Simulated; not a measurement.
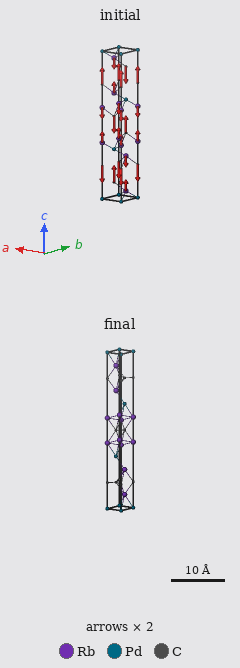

The structure of solid Rb$_{2}$PdC$_{2}$ (built on the Y2GeI2-166 type type) before (top) and after (bottom) a relaxation, at one scale. The red arrows give the displacements (the part carried along by the change of the cell is left out), 2 times their true length.

The picture is a ball-and-stick view of the conventional cell (3 times the calculation's cell), seen from a free direction. Lengths and directions refer to the drawn axes.

The calculation used an electronic-structure code, DFT, PBEsol, plane waves, PAW.

The input:
```yaml
crystal:
  lattice:
    - [1.96235021, 1.13296342, 9.93840474]
    - [-1.96235021, 1.13296342, 9.93840474]
    - [0.0, -2.26592685, 9.93840474]
  atoms:
    - { symbol: Rb, position: [0.38141367, 0.38141367, 0.38141367] }
    - { symbol: Rb, position: [0.61858633, 0.61858633, 0.61858633] }
    - { symbol: Pd, position: [0.0, 0.0, 0.0] }
    - { symbol: C, position: [0.7768877, 0.7768877, 0.7768877] }
    - { symbol: C, position: [0.2231123, 0.2231123, 0.2231123] }
kpoints:
  mp_grid: { grid: [6, 6, 6] }
hamiltonian:
  xc: pbesol
scf:
  occupations: { method: fermi_dirac, width: 0.03 }
relax:
  f_tol: 0.01
  cell: {}
  max_steps: 120
```

Command:
```bash
dft run input.yaml --threads 2 --pin off --max-ram 29491MiB --backend cpu --events-out ev --progress --plain --runs-dir out
```

**Summarise the run.**

After 16 accepted moves (19 points after the start) the energy has fallen by 2593 meV per atom. The largest force component goes from 2.4 to 0.00044 eV/Å. Pressure: 5.15 GPa at the start and 0.00 GPa at the end. The line search rejected the trial step at point 14 of the run, counted from 0. The SCF was repeated twice at an unchanged geometry on a basis and grid sized afresh for the cell, which shifted the energy by 1.2 meV per atom at most. The largest moves relative to the cell, 1.79 Å, are those of C4 and C5. C4 goes along +c. Largest moves by element: C 1.79 Å, Rb 1.22 Å. Pd stays in place. The volume changes by −43.7 %, with a = b 3.925 → 2.862 Å (−27.1 %), c 29.815 → 31.556 Å (+5.8 %). Near-neighbour distances that change, for instance: Rb1–C5 5.689 → 3.011 Å, C4–C5 4.058 → 1.652 Å, Pd3–Pd3 3.925 → 2.862 Å, Rb1–Rb1 3.925 → 2.862 Å. New bonds form: C4–C5 (4.06 → 1.65 Å), Rb1–C5 (5.69 → 3.01 Å), Rb2–C4 (5.69 → 3.01 Å). Among the angles between lasting bonds that change: Rb1–Pd3–Rb2 85.9° → 126.8°, Pd3–Rb1–C4 90.6° → 125.1°, Rb1–C4–Rb1 84.2° → 56.6°. The space group stays R-3m (No. 166).

The PBEsol relaxation behind this (5 atoms in its input) needed 40 s on 2 threads of AMD EPYC 7R13 (Zen 3), with a peak memory of 0.61 GiB. The host was shared with other jobs. The program was a development build.
